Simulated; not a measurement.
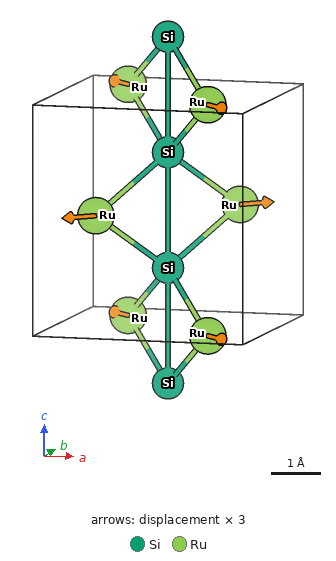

This is a relaxation of solid SiRu₂ (a generated structure, set up in P4_2/mcm) (coarse preliminary run). The starting structure is drawn; orange arrows show the displacements (the part carried along by the change of the cell is left out), 3 times their true length.

A ball-and-stick model of the cell of the calculation, seen slightly off an axis.

These are results of DFT PBE, scalar-relativistic, plane waves, PAW, not measurements.

Input
```yaml
crystal:
  lattice:
    - [4.5400512, 0.0, 0.0]
    - [0.0, 4.5400512, 0.0]
    - [0.0, 0.0, 4.84616779]
  atoms:
    - { symbol: Si, position: [0.5, 0.5, 0.25] }
    - { symbol: Si, position: [0.5, 0.5, 0.75] }
    - { symbol: Ru, position: [0.76625413, 0.76625413, 0.5] }
    - { symbol: Ru, position: [0.23374587, 0.23374587, 0.5] }
    - { symbol: Ru, position: [0.23374587, 0.76625413, 0.0] }
    - { symbol: Ru, position: [0.76625413, 0.23374587, 0.0] }
basis:
  ecutwfc: 420
kpoints:
  mp_grid: { grid: [4, 4, 4] }
hamiltonian:
  xc: pbe
scf:
  occupations: { method: gaussian, width: 0.1 }
  lower_state_search: "off"
output:
  forces: true
  stress: true
  eigenvalues: true
relax:
  adjacent_minimum: "off"
  f_tol: 0.04
  max_steps: 70
  cell: { stress_tol: 0.4 }
```

Command:
```bash
dft run input.yaml --threads 1 --pin off --max-ram 2560MiB --backend cpu --events-out ev --progress --plain --runs-dir out
```

> What did the optimiser do to the structure, and how much energy did it gain?

The largest moves relative to the cell, 0.28 Å, are those of Ru3, Ru4, Ru5 and Ru6. Ru3 goes along [1 1 0]. Si stays in place. Cell: a = b 4.540 → 4.500 Å (−0.9 %), c 4.846 → 4.706 Å (−2.9 %). Volume −4.6 %. Near-neighbour distances that change, for instance: Ru3–Ru4 3.002 → 2.420 Å, Ru3–Ru5 3.221 → 2.909 Å, Si1–Ru3 2.095 → 2.296 Å, Si1–Si2 2.423 → 2.353 Å. New near contacts form: Ru3–Ru4 (3.00 → 2.42 Å), Ru5–Ru6 (3.00 → 2.42 Å). Bond angles that change, for instance: Si1–Ru3–Si2 70.7° → 61.6°, Ru3–Si1–Ru4 109.3° → 118.4°, Si2–Si1–Ru3 125.3° → 120.8°. The space group stays P4_2/mcm (No. 132). Over 4 accepted moves (6 points after the start) the energy falls by 647 meV per atom. Largest force component: 4.8 eV/Å at the start, 0.011 eV/Å at the end. The pressure goes from 16.10 to −0.10 GPa. The line search rejected the trial step at point 2 of the run, counted from 0. At 1 point the geometry stayed and the basis and grid were re-selected for the new cell (energy shift of 0.3 meV per atom at most each time).

The PBE cell relaxation behind this (6 atoms in its input) took 23 s on one thread of Intel Xeon Platinum 8488C (Sapphire Rapids), with a peak memory of 0.45 GiB. The host was shared, and the program was a development build.
